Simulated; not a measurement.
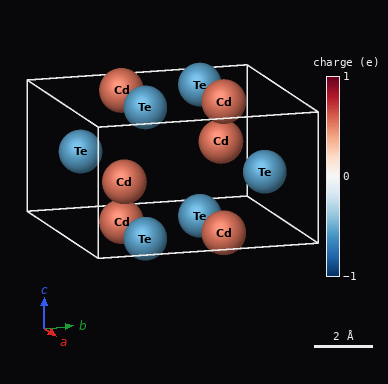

Crystal structure, spheres-only style, seen slightly off an axis. Lines trace the edges of the simulation cell. The atoms of this CdTe cell are coloured by their Bader charge.

Setup: unnamed code, DFT PBE, scalar-relativistic, plane waves, PAW; an energy cutoff of 420 eV, Brillouin-zone sampling on a 4×4×6 mesh, Gaussian smearing of 0.02 eV, no spin polarisation.

### Which element is the most positive, and which the most negative?

Most positive: Cd; most negative: Te. Charges: about Cd +0.5 e; Te -0.5 e.

Starting structure: a structure type filled with these elements by a generator (whether the compound takes this form wasn't checked). Earlier steps of the study may have refined or changed the cell and positions. An electronic-structure calculation with the program was run on it.

The PBE single point behind this (8 atoms in its input) took 7.9 min on one thread of Intel Xeon at 2.5 GHz (Skylake/Cascade Lake), with a peak memory of 1.9 GiB. The host was shared, so the time is rough. The program was a development build.
